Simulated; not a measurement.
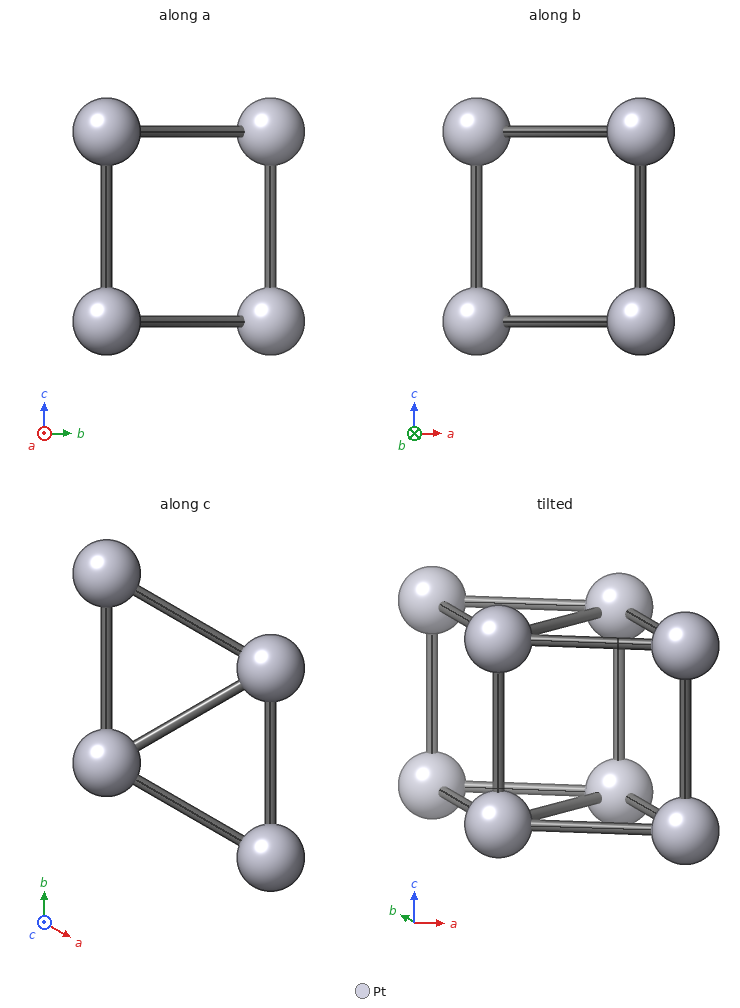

Structure drawing (ball-and-stick), viewed along the a axis, along the b axis, along the c axis and slightly off an axis. The frame is the conventional unit cell; atoms at its boundary are shown with their periodic copies.

Lattice parameters: a = 2.6882 Å, b = 2.6882 Å, c = 2.6914 Å, α = 90.000°, β = 90.000°, γ = 120.000°.

Question: Put the structure into a CIF in P1 with every atom of the cell.

Answer:
```cif
data_structure
_symmetry_space_group_name_H-M 'P 1'
_symmetry_Int_Tables_number 1
_cell_length_a 2.6882
_cell_length_b 2.6882
_cell_length_c 2.6914
_cell_angle_alpha 90.000
_cell_angle_beta 90.000
_cell_angle_gamma 120.000
_cell_volume 16.84
loop_
_atom_site_label
_atom_site_type_symbol
_atom_site_fract_x
_atom_site_fract_y
_atom_site_fract_z
_atom_site_occupancy
Pt1 Pt 0.0000 0.0000 0.0000 1
```

Its origin is a structure type filled with this element by a generator (whether the element takes this form wasn't checked). What is shown is the relaxed result from the program, DFT PBE, scalar-relativistic, plane waves, PAW.

Time and hardware: the PBE cell relaxation behind this took 45 s on one thread (processor not recorded). The program was a development build.
